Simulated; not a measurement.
System: K₂Se, space group Fm-3m (No. 225) (cell built by us, not taken from a database).

The given structure:
```
CELL_PARAMETERS angstrom
0.00000 3.65400 3.65400
3.65400 0.00000 3.65400
3.65400 3.65400 0.00000
ATOMIC_POSITIONS crystal
Se 0.00000 0.00000 0.00000
K 0.25000 0.25000 0.25000
K 0.75000 0.75000 0.75000
```

Method: infrared-active and silent optical phonons at the zone centre of an insulator with atoms at rest in the given cell, intensity summed over the level, zero macroscopic field, imaginary frequencies are negative; PAW. Level: PBEsol, no spin polarisation.

| setting | value |
| --- | --- |
| wave cutoff | 420 eV |
| k mesh | 6×6×6 |
| occupations | fixed |
| pressure | 2.8 GPa |

What does the calculation give for the infrared spectrum of the zone-centre phonons?

The strongest infrared line is at 152.5 cm⁻¹, the only infrared-active level.

```tsv
frequency (cm⁻¹)	degeneracy	infrared ((D/Å)²/amu)
141.1	3	0
152.5	3	5.98
```

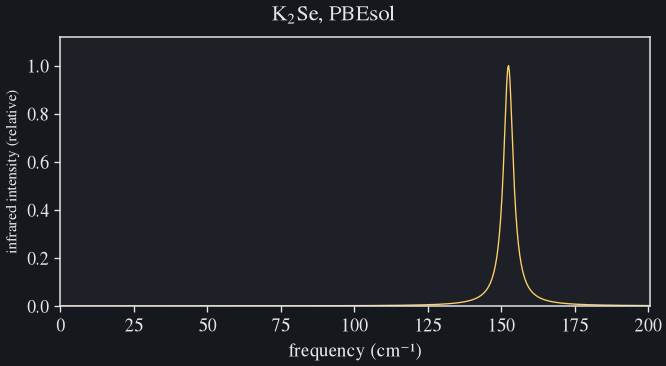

Lines are broadened by Lorentzians of 4 cm⁻¹ full width; the spectrum is scaled to its strongest line. These are zero-field (TO) frequencies; inactive modes don't show.

Cost: the PBEsol phonon run behind this needed 81 s of wall time on one thread (processor not recorded). Command: `dft run input.yaml --threads 1 --pin off --max-ram 1228MiB --backend cpu --events-out ev --progress --plain --runs-dir out`. The program was a development build.
